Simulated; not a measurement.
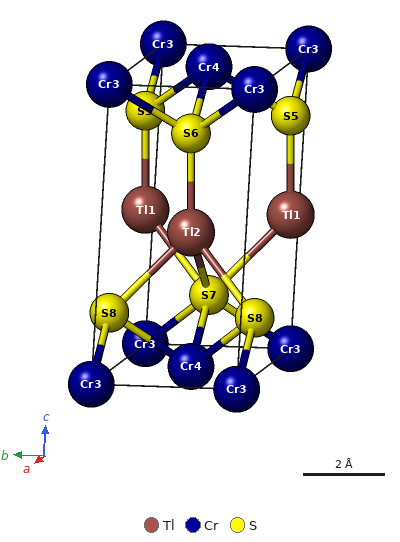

Figure 1. The structure as given in the input (ball-and-stick view of the cell of the calculation, seen slightly off an axis; atoms are numbered from 1 in the order of the input).

**TlCrS2: single-point calculation**

- system: TlCrS2 (R3m, 8 atoms in the cell)
- method: DFT, r2SCAN, plane waves, PAW, Ueff = 2 eV on Cr d, spin-polarised

The structure is a generated one, with these elements put on the sites of a known structure type; it need not be a known phase. Figures and captions count atoms from 1; the log counts them from 0 in places.

The input
```yaml
crystal:
  lattice:
    - [0.0, 6.39349238, 0.0]
    - [3.69129429, 0.0, 0.0]
    - [0.0, -2.13116379, 7.20548351]
  atoms:
    - { symbol: Tl, position: [0.156, 0.0, 0.468] }
    - { symbol: Tl, position: [0.656, 0.5, 0.468] }
    - { symbol: Cr, position: [0.0, 0.0, 0.0], spin: -3.4 }
    - { symbol: Cr, position: [0.5, 0.5, 0.0], spin: -3.4 }
    - { symbol: S, position: [0.2713, 0.0, 0.8139], spin: -0.3 }
    - { symbol: S, position: [0.7713, 0.5, 0.8139], spin: -0.3 }
    - { symbol: S, position: [0.2341, 0.5, 0.2023] }
    - { symbol: S, position: [0.7341, 0.0, 0.2023] }
kpoints:
  mp_grid: { grid: [3, 5, 3], shift: [0, 0, 0] }
magnetization:
  spin_polarized: true
scf:
  occupations: { method: fermi_dirac }
hamiltonian:
  pseudopotentials: { kind: paw }
  xc: r2scan
  hubbard: { sites: [{ species: Cr, l: d, u_eff: 2.0 }], double_counting: fll }
basis:
  ecutwfc: 500
output:
  forces: true
  stress: true
  eigenvalues: true
```

Run as:
```bash
dft run input.yaml --threads 1 --pin off --max-ram 2560MiB --backend cpu --events-out ev --progress --plain --runs-dir out
```

The program's output
```
Tl: projections on atomic orbitals take those of the free atom [Xe 4f14] 5d10 6s2 6p1, of charge +0.00 (hamiltonian.pseudopotentials.projection_atoms); the dataset's partial waves leave at most 3.0e-5 of an orbital's norm unspanned inside its sphere
Cr: projections on atomic orbitals take those of the free atom [Ne] 3s2 3p6 3d5 4s1, of charge +0.00 (hamiltonian.pseudopotentials.projection_atoms); the dataset's partial waves leave at most 7.0e-7 of an orbital's norm unspanned inside its sphere
S: projections on atomic orbitals take those of the free atom [Ne] 3s2 3p4, of charge +0.00 (hamiltonian.pseudopotentials.projection_atoms); the dataset's partial waves leave at most 1.6e-7 of an orbital's norm unspanned inside its sphere
Engine: dft, x86_64-unknown-linux-gnu
Pseudopotentials: kind: paw
Pseudopotential: Tl, paw, valence charge 13, recommended cutoff 500 eV (meta_gga), Tl.paw
Pseudopotential: Cr, paw, valence charge 14, recommended cutoff 500 eV (meta_gga), Cr.paw
Pseudopotential: S, paw, valence charge 6, recommended cutoff 500 eV (meta_gga), S.paw
Functional definition: r2SCAN
  parameter k0 = 0.174
  parameter k1 = 0.065
  parameter a1 = 4.9479
  exchange = r2scan_x(k0 = k0, k1 = k1, a1 = a1)
  correlation = r2scan_c
Crystal: 8 atoms, lattice volume = 170.051 Å³
Basis set: ecut = 500 eV, 4357 PW (Γ), exchange–correlation on 192×108×240 points (64 copies of the dense FFT grid, shifted against one another)
Bands: 52, of which v1, the nominal top of the filled ones, is band 39 counted from 1 (38 counted from 0)
Symmetry: 4 space group operations
Space group: R3m (ITA 160), of the structure as read, at distance tolerance 5.5e-5 Å
Magnetic group: BNS 160.65 (UNI 1295), of the structure as read, at distance tolerance 5.5e-5 Å
k-points: 15 of 45 (time reversal used)
Non-local potential: Tl, projectors of the file, l = 0: 2, l = 1: 2, l = 2: 2, l = 3: 1
Non-local potential: Cr, projectors of the file, l = 0: 3, l = 1: 2, l = 2: 3, l = 3: 1
Non-local potential: S, projectors of the file, l = 0: 2, l = 1: 2, l = 2: 2
PAW form: soft (Blöchl's): semilocal exchange-correlation on the pseudo side does not see the compensation charge
PAW frozen core: Tl, regenerated for the run's functional (the file was generated under x = pbe(κ = 0.804, μ = 0.2195149727645171), c = pbe(β = 0.06672455060314922))
PAW frozen core: Cr, regenerated for the run's functional (the file was generated under x = pbe(κ = 0.804, μ = 0.2195149727645171), c = pbe(β = 0.06672455060314922))
PAW frozen core: S, regenerated for the run's functional (the file was generated under x = pbe(κ = 0.804, μ = 0.2195149727645171), c = pbe(β = 0.06672455060314922))
PAW one-centre angular grid: Tl, 590 points (default); XC on 160 Gauss nodes
PAW one-centre angular grid: Cr, 590 points (default); XC on 160 Gauss nodes
PAW one-centre angular grid: S, 302 points (default); XC on 160 Gauss nodes
Initial density: superposition of atomic densities (chi_scale 0.1, normalization cell, long waves kept (reshape's long-wave potential 0.22 eV rms))
Starting moments: Σ|m| = 7.4 μB on 4 of 8 sites
Initial wavefunctions: pseudopotential atomic-orbital guess
Functional: x = r2scan, c = r2scan; τ floored in thin density (d = 2e-4 eV/Å³)
SCF iter   1: F=—  HF=-33306.612857 eV  |F-HF|=—  |Δ(HF+E_count)|=         —  Δρ=4.86e-2 (↑2.57e-2 ↓4.86e-2)  dr2=9.66e0  dr2_τ=1.05e-1  dr2_m=9.35e-1  M=-6.024 μB ∫|m|=7.339 μB  β_m=0.30  ethr=3.10e-3  ⟨swp⟩=7.6  Hψ=6146  notcnv=0
preconditioner: auto → Kerker (q_TF=auto, 2.396 Å⁻¹)  [metal: Δε(μ)=0.037 eV  Ē_g=11.561 eV  σ=0.100 eV  W_gap=0.09  n_scr=38 (ndim 8)  ℏωp=22.4 eV  f_vac=0.000  D(μ)=2.14/eV (n_scr^D=6)]
spin=Collinear: Kerker preconditioning applied to the charge; magnetization (m = ρ↑ − ρ↓) channel mixes plain (no charge-response kernel on spin).
SCF iter   2: F=—  HF=-33306.889944 eV  |F-HF|=—  |Δ(HF+E_count)|=   2.77e-1  Δρ=1.80e-2 (↑1.80e-2 ↓1.67e-2)  dr2=1.22e0  dr2_τ=2.39e-2  dr2_m=2.55e-1  M=-6.300 μB ∫|m|=7.969 μB  β_m=0.30  ethr=3.10e-3  ⟨swp⟩=2.7  Hψ=3068  notcnv=0  defer=83  κ⁻¹=1.0e0(r=1)
SCF iter   3: F=—  HF=-33307.377787 eV  |F-HF|=—  |Δ(HF+E_count)|=   4.88e-1  Δρ=1.30e-2 (↑1.30e-2 ↓1.20e-2)  dr2=4.97e-1  dr2_τ=1.14e-2  dr2_m=1.50e-1  M=-6.293 μB ∫|m|=8.141 μB  β_m=0.30  ethr=1.57e-3  ⟨swp⟩=2.1  Hψ=1842  notcnv=0  defer=84  κ⁻¹=9.2e-3(r=2)
SCF iter   4: F=—  HF=-33307.644063 eV  |F-HF|=—  |Δ(HF+E_count)|=   2.66e-1  Δρ=8.23e-3 (↑8.17e-3 ↓8.23e-3)  dr2=4.64e-2  dr2_τ=5.12e-3  dr2_m=9.46e-2  M=-6.299 μB ∫|m|=8.273 μB  β_m=1.00  ethr=6.37e-4  ⟨swp⟩=2.8  Hψ=2677  notcnv=0  defer=84  κ⁻¹=1.8e-4(r=3)
SCF iter   5: F=—  HF=-33307.906357 eV  |F-HF|=—  |Δ(HF+E_count)|=   2.62e-1  Δρ=3.18e-3 (↑2.20e-3 ↓3.18e-3)  dr2=4.03e-2  dr2_τ=6.40e-4  dr2_m=7.10e-3  M=-6.151 μB ∫|m|=8.489 μB  β_m=1.00  ethr=5.95e-5  ⟨swp⟩=2.1  Hψ=3289  notcnv=0  defer=77  κ⁻¹=6.2e-5(r=4)
SCF iter   6: F=—  HF=-33307.982189 eV  |F-HF|=—  |Δ(HF+E_count)|=   7.58e-2  Δρ=1.70e-3 (↑1.70e-3 ↓1.63e-3)  dr2=3.17e-2  dr2_τ=1.47e-4  dr2_m=4.44e-4  M=-6.121 μB ∫|m|=8.557 μB  β_m=1.20  ethr=5.17e-5  ⟨swp⟩=2.1  Hψ=2085  notcnv=0  defer=77
Mixer restart at iter 6: flushing history
spin-set hold released at iteration 6 (site moments contracting): the magnetisation degrees of freedom join the quasi-Newton model from the next iteration; the mixer history was flushed
SCF iter   7: F=—  HF=-33308.007487 eV  |F-HF|=—  |Δ(HF+E_count)|=   2.53e-2  Δρ=9.92e-4 (↑9.92e-4 ↓5.68e-4)  dr2=1.29e-2  dr2_τ=3.92e-5  dr2_m=2.67e-4  M=-6.118 μB ∫|m|=8.600 μB  β_m=1.20  ethr=4.07e-5  ⟨swp⟩=2.1  Hψ=1792  notcnv=0  defer=77  κ⁻¹=1.0e0(r=1)
SCF iter   8: F=—  HF=-33308.025776 eV  |F-HF|=—  |Δ(HF+E_count)|=   1.83e-2  Δρ=7.22e-4 (↑6.16e-4 ↓7.22e-4)  dr2=6.90e-3  dr2_τ=2.27e-5  dr2_m=3.87e-4  M=-6.114 μB ∫|m|=8.597 μB  β_m=1.20  ethr=1.65e-5  ⟨swp⟩=2.0  Hψ=1722  notcnv=0  defer=77  κ⁻¹=2.2e-1(r=2)
SCF iter   9: F=—  HF=-33308.034191 eV  |F-HF|=—  |Δ(HF+E_count)|=   8.41e-3  Δρ=6.54e-4 (↑3.48e-4 ↓6.54e-4)  dr2=4.51e-3  dr2_τ=1.93e-5  dr2_m=1.83e-4  M=-6.110 μB ∫|m|=8.559 μB  β_m=1.20  ethr=8.85e-6  ⟨swp⟩=2.0  Hψ=2277  notcnv=0  defer=78  κ⁻¹=8.2e-2(r=3)
SCF iter  10: F=—  HF=-33308.033089 eV  |F-HF|=—  |Δ(HF+E_count)|=   1.10e-3  Δρ=3.71e-4 (↑3.00e-4 ↓3.71e-4)  dr2=1.85e-3  dr2_τ=1.09e-5  dr2_m=5.50e-5  M=-6.110 μB ∫|m|=8.521 μB  β_m=1.20  ethr=5.79e-6  ⟨swp⟩=2.0  Hψ=2246  notcnv=0  defer=78  κ⁻¹=5.8e-3(r=4)
SCF iter  11: F=—  HF=-33308.033997 eV  |F-HF|=—  |Δ(HF+E_count)|=   9.09e-4  Δρ=4.05e-4 (↑1.08e-4 ↓4.05e-4)  dr2=4.55e-4  dr2_τ=8.76e-6  dr2_m=7.27e-5  M=-6.116 μB ∫|m|=8.484 μB  β_m=1.20  ethr=2.37e-6  ⟨swp⟩=2.1  Hψ=2365  notcnv=0  defer=78  κ⁻¹=1.2e-3(r=5)
SCF iter  12: F=—  HF=-33308.034282 eV  |F-HF|=—  |Δ(HF+E_count)|=   2.84e-4  Δρ=2.21e-4 (↑8.34e-5 ↓2.21e-4)  dr2=1.86e-4  dr2_τ=1.89e-6  dr2_m=2.00e-5  M=-6.114 μB ∫|m|=8.488 μB  β_m=1.20  ethr=5.84e-7  ⟨swp⟩=2.2  Hψ=2232  notcnv=0  defer=78  κ⁻¹=1.1e-3(r=6)
SCF iter  13: F=—  HF=-33308.034367 eV  |F-HF|=—  |Δ(HF+E_count)|=   8.58e-5  Δρ=1.29e-4 (↑7.75e-5 ↓1.29e-4)  dr2=8.57e-5  dr2_τ=6.48e-7  dr2_m=6.10e-6  M=-6.113 μB ∫|m|=8.499 μB  β_m=1.20  ethr=2.38e-7  ⟨swp⟩=2.0  Hψ=2159  notcnv=0  defer=78  κ⁻¹=6.2e-4(r=7)
SCF iter  14: F=—  HF=-33308.034412 eV  |F-HF|=—  |Δ(HF+E_count)|=   4.42e-5  Δρ=6.12e-5 (↑3.46e-5 ↓6.12e-5)  dr2=1.86e-5  dr2_τ=1.76e-7  dr2_m=1.73e-6  M=-6.114 μB ∫|m|=8.505 μB  β_m=1.20  ethr=1.10e-7  ⟨swp⟩=2.0  Hψ=2000  notcnv=0  defer=78  κ⁻¹=1.2e-4(r=8)
SCF iter  15: F=—  HF=-33308.034419 eV  |F-HF|=—  |Δ(HF+E_count)|=   7.36e-6  Δρ=2.84e-5 (↑2.84e-5 ↓2.16e-5)  dr2=4.94e-6  dr2_τ=5.74e-8  dr2_m=7.14e-8  M=-6.114 μB ∫|m|=8.508 μB  β_m=1.20  ethr=2.38e-8  ⟨swp⟩=2.0  Hψ=1888  notcnv=0  defer=78  κ⁻¹=1.5e-4(r=8)
SCF iter  16: F=—  HF=-33308.034421 eV  |F-HF|=—  |Δ(HF+E_count)|=   2.34e-6  Δρ=1.17e-5 (↑1.17e-5 ↓8.20e-6)  dr2=7.67e-7  dr2_τ=9.40e-9  dr2_m=4.40e-8  M=-6.114 μB ∫|m|=8.509 μB  β_m=1.20  ethr=6.33e-9  ⟨swp⟩=2.4  Hψ=2649  notcnv=0  defer=78  κ⁻¹=1.2e-4(r=8)
SCF iter  17: F=—  HF=-33308.034422 eV  |F-HF|=—  |Δ(HF+E_count)|=   2.48e-7  Δρ=7.17e-6 (↑5.20e-6 ↓7.17e-6)  dr2=2.80e-7  dr2_τ=2.46e-9  dr2_m=7.66e-9  M=-6.114 μB ∫|m|=8.510 μB  β_m=1.20  ethr=9.83e-10  ⟨swp⟩=2.0  Hψ=2531  notcnv=0  defer=78  κ⁻¹=1.5e-5(r=8)
SCF iter  18: F=-33308.034421 eV  HF=-33308.034421 eV  |F-HF|=4.81e-9  |Δ(HF+E_count)|=   1.01e-7  Δρ=3.14e-6 (↑2.97e-6 ↓3.14e-6)  dr2=8.02e-8  dr2_τ=9.27e-10  dr2_m=1.48e-9  M=-6.114 μB ∫|m|=8.510 μB  ethr=1.28e-10  ⟨swp⟩=8.8  Hψ=6491  notcnv=0
SCF 1 converged in 18 iterations: F = -33308.034421 eV  dr2 = 8.02e-8
  greatest PAW one-centre occupation: 1.000 electrons in one spin orbital (limit 2), on the Cr atom at site 3 (counted from 0), in its partial waves of l = 0
```

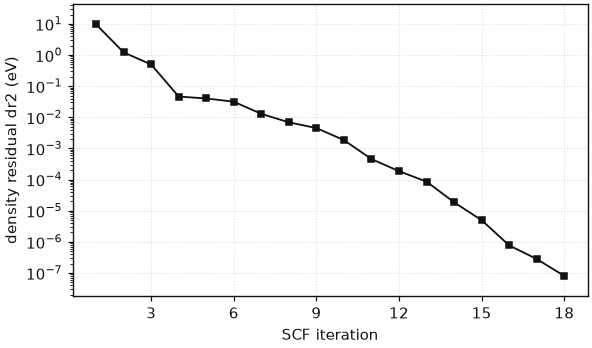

Figure 2. Convergence of the self-consistent field: density residual dr2 against the SCF iteration. The residual falls at every step.

```
the search or the solves at the SCF's close seem to have found levels that the self-consistency loop had missed (the run counts 2). By its estimate they hold under 1e-12 electrons; where the run keeps them, the occupations were computed again with them
this state was not tested for a lower state beside it, because the mixer in use, unlike msr1, does not test its closes by its own steps (another_mixer; see scf.mixing.algorithm and scf.lower_state_search)
SCF converged after 18 iterations
Magnetization: -6.1137 μB (35.9432 up, 42.0568 down)
Absolute magnetization: 8.4993 μB (∫|ρ↑−ρ↓|, with the PAW one-centre terms)
Spin contamination: 0.7377 ħ² per cell (⟨S²⟩ above its minimum at these occupations)
Per-site moments (μB) at R_I (Å): [(0.035215980158893725, 1.0281054077699634), (0.03521598015889343, 1.0281054077699634), (-3.273695852714167, 1.0386469569844128), (-3.2736958527141664, 1.0386469569844128), (0.2390277579804598, 1.0281054077699634), (0.23902775798045967, 1.0281054077699634), (0.2012543640987126, 1.0650698935575758), (0.20125436409871258, 1.0650698935575758)]
Free energy (F): -33308.034421 eV
Harris-Foulkes:  -33308.034421 eV  (|F-HF|=4.81e-9)
Internal energy: -33307.979871 eV  (E = F + TS)
E sigma→0 (E₀):  -33308.007146 eV
Entropy (-TS):   -0.054550 eV (-6.819 meV/atom)
Fermi energy:    8.911555 eV
--- Per-component energies (eV) ---
  E_band       = -600.467028
  E_kinetic    = 1779.463806
  E_local      = -6415.977697  (includes V_loc(G=0)·N_el)
  E_nonlocal   = 917.732750
  E_hartree    = 2613.513630
  E_xc         = -1078.058295
  E_vxc        = -1088.384018  (∫ρ·V_xc dr)
  E_hubbard    = 1.932034  (on-site DFT+U / exact-exchange correction)
  E_vhub       = -5.360380  (the Hubbard potential's part of the band-sum identity)
  E_paw        = -25233.439840  (= ΣΔE_a)
  E_vpaw       = -1081.578571  (= ΣTr[D̂ρ^β])
  E_aug_tail   = 0.000479  (compensation charges beyond the density's cutoff)
  E_vtau       = 66.601782  (kinetic-family band-sum trace: ∫τ·v_τ [+ j·A + Jᵃ·Aᵃ] dr)
  E_ewald      = -5894.242539
  E_core_change = 1.095800  (= ΣΔE_core)
  E_smearing   = -0.054550  (= −TS)
  E_closure    = -0.000000  (closes the sum)
  Σ components = -33308.034421   (vs F -33308.034421, Δ=0.00e0)
--- Forces (eV/Å), atoms counted from 1 ---
  atom   1  Tl     0.00000000     0.00186265    -1.21657105
  atom   2  Tl     0.00000000     0.00186265    -1.21657105
  atom   3  Cr    -0.00000000     0.00285207    -0.10856438
  atom   4  Cr    -0.00000000     0.00285207    -0.10856438
  atom   5  S      0.00000000    -0.00435368     3.12031642
  atom   6  S      0.00000000    -0.00435368     3.12031642
  atom   7  S     -0.00000000    -0.00035503    -1.79524308
  atom   8  S     -0.00000000    -0.00035503    -1.79524308
  max |Σ_I F_I| component: 1.24e-4 eV/Å
--- Stress (GPa, compression-positive) ---
       -0.696115       0.000000       0.000000
        0.000000      -0.760538       0.014512
        0.000000       0.014502      11.945712
  P = ⅓ Tr σ = 3.4964 GPa (34.964 kbar)
--- Band table (eV; the first three rows and the last of 30) ---
  k-point 0 ↑: bands = ["-63.0110", "-63.0099", "-33.1694", "-33.1531", "-33.1455", "-33.1414", "-33.1326", "-33.1306", "-5.9189", "-4.9466", "-4.8569", "-4.7152", "-3.1755", "-3.1052", "-3.1050", "-2.9921", "-2.9595", "-2.9004", "-2.9003", "-2.8075", "-2.7834", "-2.6250", "0.6277", "2.0215", "3.5062", "4.9652", "5.7341", "5.9425", "5.9946", "6.1752", "6.1790", "6.3662", "7.0844", "7.2160", "7.5174", "7.5200", "9.5669", "11.5987", "11.8782", "11.8937", "11.8970", "12.3871", "12.4832", "12.4905", "12.6467", "13.1060", "13.1258", "13.7588", "13.9267", "14.9726", "15.3767", "15.7352"]
  k-point 1 ↑: bands = ["-63.0109", "-63.0099", "-33.1694", "-33.1531", "-33.1455", "-33.1414", "-33.1326", "-33.1306", "-5.7406", "-5.1226", "-4.9015", "-4.7706", "-3.1794", "-3.1052", "-3.1050", "-3.0219", "-2.9595", "-2.9006", "-2.9006", "-2.8101", "-2.8075", "-2.5851", "1.2813", "2.2958", "3.6998", "4.1523", "4.1944", "5.1735", "6.0135", "6.2597", "6.2636", "6.3523", "7.3736", "7.3763", "8.3292", "8.8240", "10.1472", "11.3009", "11.8844", "11.8887", "12.0470", "12.0955", "12.6533", "12.6596", "12.7652", "13.0185", "13.1601", "13.3558", "14.1308", "14.3671", "14.7076", "14.8028"]
  k-point 2 ↑: bands = ["-63.0109", "-63.0101", "-33.1673", "-33.1542", "-33.1491", "-33.1458", "-33.1318", "-33.1303", "-5.7036", "-4.8641", "-4.7908", "-4.7047", "-3.1056", "-3.0804", "-3.0451", "-3.0266", "-2.9283", "-2.9157", "-2.8897", "-2.8631", "-2.6837", "-2.6152", "0.9880", "2.2522", "3.8472", "4.7461", "4.9973", "5.0942", "5.6556", "5.8095", "5.9605", "6.0852", "6.4893", "7.1252", "7.8209", "7.8776", "9.9156", "11.6276", "11.6477", "11.9595", "12.0414", "12.1941", "12.3871", "12.4050", "12.5597", "12.5615", "12.9770", "13.4185", "14.1209", "15.2403", "15.5428", "16.0891"]
  k-point 14 ↓: bands = ["-67.4687", "-67.4686", "-37.6497", "-37.6494", "-37.6355", "-37.6345", "-37.6284", "-37.6269", "-4.8316", "-4.6288", "-4.5171", "-4.4967", "-3.1290", "-3.1008", "-2.9598", "-2.9189", "-2.8285", "-2.8245", "-2.7389", "-2.6651", "-2.6003", "-2.5103", "2.0151", "2.1075", "3.3671", "3.3876", "4.3126", "4.4679", "4.8307", "5.2491", "5.3256", "5.4034", "5.6974", "5.7110", "5.9594", "6.1085", "6.3053", "6.3488", "6.4328", "6.7805", "7.8345", "8.3020", "9.3820", "9.5953", "9.6587", "9.8916", "10.3508", "10.4649", "12.9601", "13.9715", "14.2221", "14.7228"]
Occupation matrices written to [file]
```

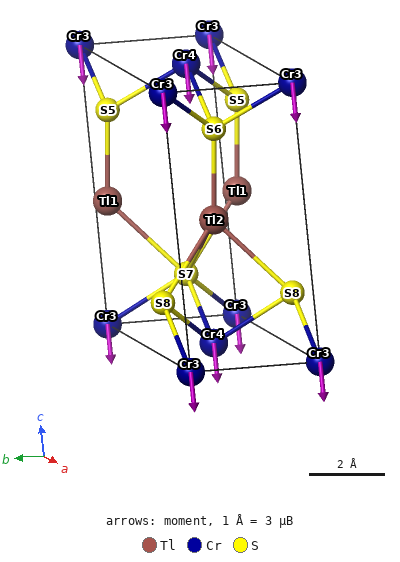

Figure 3. Magnetic moments of the sites as pink arrows (ball-and-stick view of the cell of the calculation, seen slightly off an axis; atoms are numbered from 1 in the order of the input); small moments hardly show. The run is collinear, so the axis drawn is arbitrary. Site moments: Cr3, Cr4 (−3.27 μB); S5, S6 (0.24 μB); S7, S8 (0.20 μB). They are counted near the atoms and needn't add up to the moment of the cell.

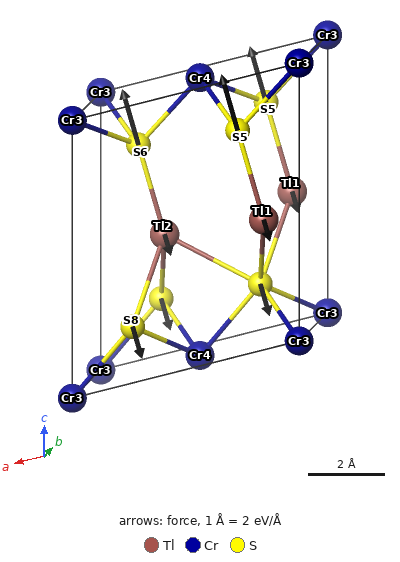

Figure 4. Forces on the atoms as black arrows (ball-and-stick view of the cell of the calculation, seen slightly off an axis; atoms are numbered from 1 in the order of the input); the smallest are left out. The largest act on S5, S6 (3.12 eV/Å); S7, S8 (1.80 eV/Å); Tl1, Tl2 (1.22 eV/Å). The geometry is not a stationary point of this energy.

Summary

| quantity | value |
| --- | --- |
| outcome | converged |
| space group (tolerance 0.01 Å) | R3m (160) |
| electrons treated | 78 |
| free energy | −33308.0344 eV |
| Fermi energy | 8.912 eV |
| net moment of the cell | −6.11 μB |
| integrated absolute moment | 8.50 μB |
| pressure | 3.50 GPa |
| largest force (length of the vector) | 3.120 eV/Å |
| hardware | 1 thread of Intel Xeon (Granite Rapids), 64 GiB of memory available, shared host |
| wall time | 58 s |
| peak memory | 0.99 GiB |

Remarks

Settings chosen away from the usual ones: hamiltonian.hubbard set to {"sites": [{"species": "Cr", "l": "d", "u_eff": 2.0}], "double_counting": "fll"}. Warnings of the run: the state was not tested for a lower one. Spin–orbit coupling is left out, which matters for Tl.
